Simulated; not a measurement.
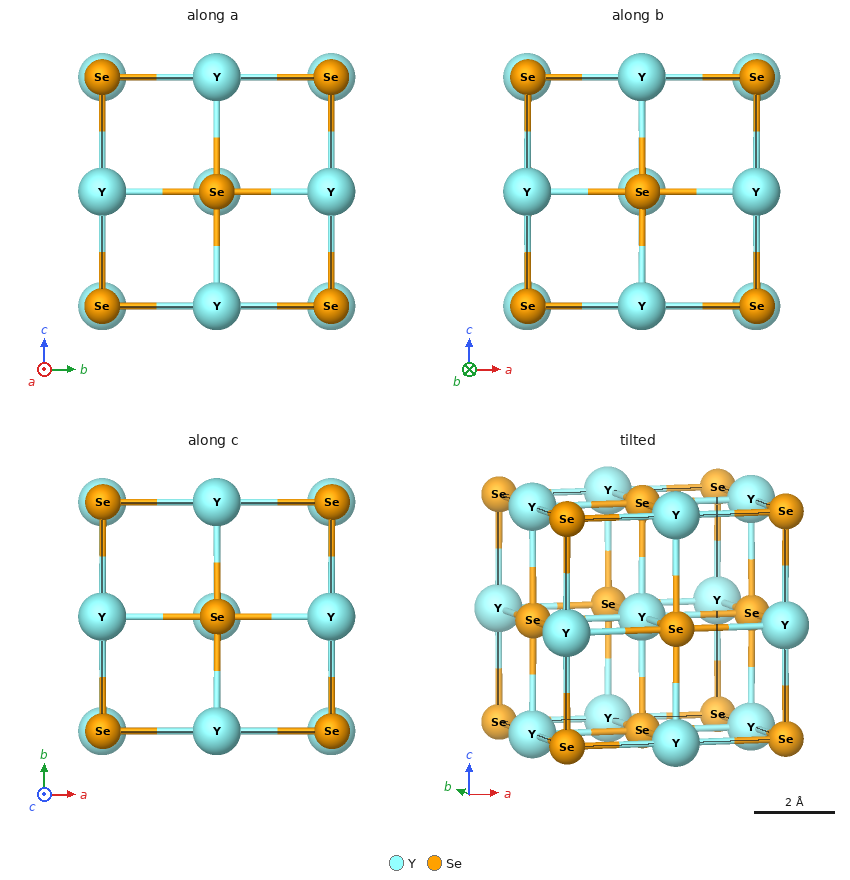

A ball-and-stick rendering, viewed along the a axis, along the b axis, along the c axis and slightly off an axis. The drawn cell (a repeat of the simulation cell) is drawn as a box.

Lattice parameters: a = 5.770 Å, b = 5.770 Å, c = 5.770 Å, α = 90.00°, β = 90.00°, γ = 90.00°. Put a along x and b in the xy plane.

Give the structure in the form of a POSCAR file, with free fractional coordinates to two decimals.

```
Y Se
1.0
     5.770    0.000    0.000
     0.000    5.770    0.000
     0.000    0.000    5.770
Y Se
4 4
Direct
  0.50 0.00 0.00
  0.00 0.50 0.00
  0.00 0.00 0.50
  0.50 0.50 0.50
  0.00 0.00 0.00
  0.50 0.50 0.00
  0.50 0.00 0.50
  0.00 0.50 0.50
```

The initial geometry was a structure type known for this compound. The cell was then strained or its atoms displaced on purpose. It went into a calculation with the program.

The PBE single point behind this (2 atoms in its input) took 6.7 s of wall time on 2 threads of Intel Xeon at 2.7 GHz, with a peak memory of 0.43 GiB. The host was shared with other jobs. The program was a development build.
